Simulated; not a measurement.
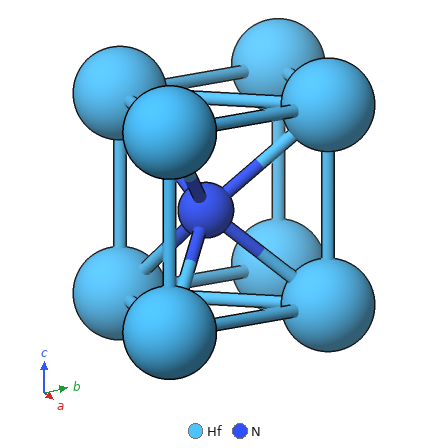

System: HfN, space group P-6m2 (No. 187) (cell built by us, not taken from a database). The picture shows the conventional cell.

The given structure:
```yaml
crystal:
  lattice:
    - [3.08543, 0.00000, 0.00000]
    - [-1.54272, 2.67206, 0.00000]
    - [0.00000, 0.00000, 2.89086]
  atoms:
    - { symbol: Hf, position: [0.00000, 0.00000, 0.00000] }
    - { symbol: N, position: [0.66667, 0.33333, 0.50000] }
```

Calculation: plane-wave density functional theory, PAW datasets, Gaussian smearing 0.05 eV: equation of state, the given cell scaled in volume with shape and atoms relaxed at each volume (as far as symmetry leaves them free); third-order Birch-Murnaghan fit. Level: r2SCAN, no spin polarisation.

- PAW set: soft_2
- wave cutoff: 500 eV
- k mesh: 12×12×12

V(given) is 11.92 Å³/atom.

What does the calculation give for the energy above the given cell against V/V(given)? The V/V(given) takes the values 0.96, 0.98, 1.00, 1.02, 1.04, 1.07.

A third-order Birch–Murnaghan fit gives V0 = 11.92 Å³/atom, B0 = 249 GPa and B′ = 4.0. The energy above the given cell is 15.85 meV/atom at V/V(given) 0.96 and 40.60 meV/atom at 1.07; the lowest computed point is at V/V(given) 1.00 (0.00 meV/atom), and no other minimum shows. The solid is metallic at every point.

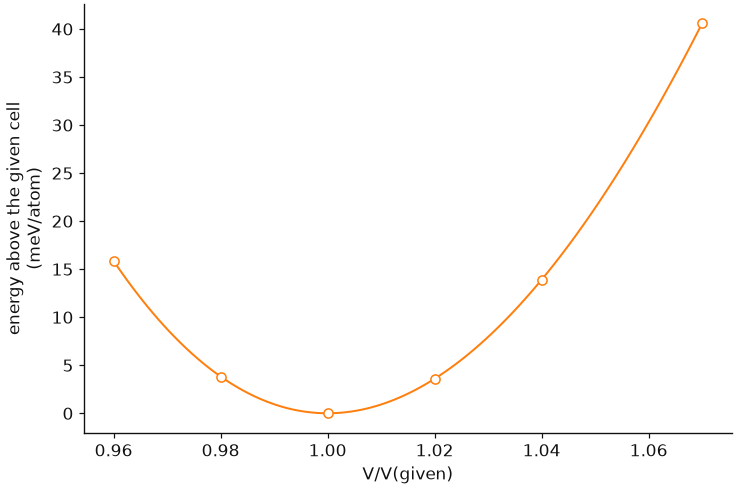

Wall times with 2 atoms in the input, where recorded: r2SCAN fixed-volume relaxation (5 runs), 27 to 32 s each; r2SCAN single point, 35 s. They ran on 2 threads of Arm Neoverse V1. Launch command: `dft run input.yaml --threads 2 --pin off --max-ram 2662MiB --backend cpu --events-out ev --progress --plain --runs-dir out`. Each time covers all that its run computed. The hosts were shared with other jobs. The program was a development build.
